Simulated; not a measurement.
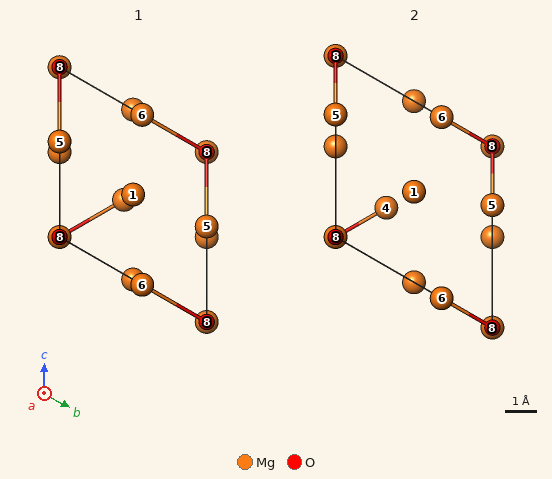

Two geometries of crystalline Mg$_{7}$O (a generated structure, set up in I-43m) (coarse preliminary run), drawn at one scale. One is the start of a relaxation, the other its converged end. A ball-and-stick model of the cell of the calculation, seen along the a axis.

All numbers below come from an electronic-structure code, DFT PBE, scalar-relativistic, plane waves, PAW. (plane-wave cutoff 420 eV; k-point mesh 4 × 4 × 4; occupations gaussian; smearing width 0.1 eV; no spin polarisation; cell and atoms relaxed; force threshold 0.04 eV/Å; at most 70 steps)

> Which geometry has the lower energy?

Structure 2 is the relaxed one. The largest moves relative to the cell, 0.71 Å, are those of Mg atoms. O stays in place. The volume changes by +21.3 %, with a = b = c 5.824 → 6.211 Å (+6.6 %). Near-neighbour distances that change, for instance: Mg–O 2.551 → 2.011 Å, Mg–Mg 2.812 → 2.928 Å. The space group stays I-43m (No. 217). The energy falls by 256 meV per atom in 5 accepted moves (7 points after the start). The largest force component goes from 0.37 to 0.0015 eV/Å. The pressure goes from 3.11 to 0.32 GPa. The line search rejected the trial step at point 4 of the run, counted from 0. The SCF was repeated once at an unchanged geometry on a basis and grid sized afresh for the cell, which shifted the energy by 5.3 meV per atom at most.

Limits of the set-up: without a dispersion correction the spacing of layers or molecules that only dispersion holds together is unreliable.

The PBE cell relaxation behind this (8 atoms in its input) took 69 s on one thread of Intel Xeon at 2.5 GHz (Skylake/Cascade Lake), with a peak memory of 0.41 GiB. Command: `dft run input.yaml --threads 1 --pin off --max-ram 2560MiB --backend cpu --events-out ev --progress --plain --runs-dir out`. The host was shared, and the program was a development build.
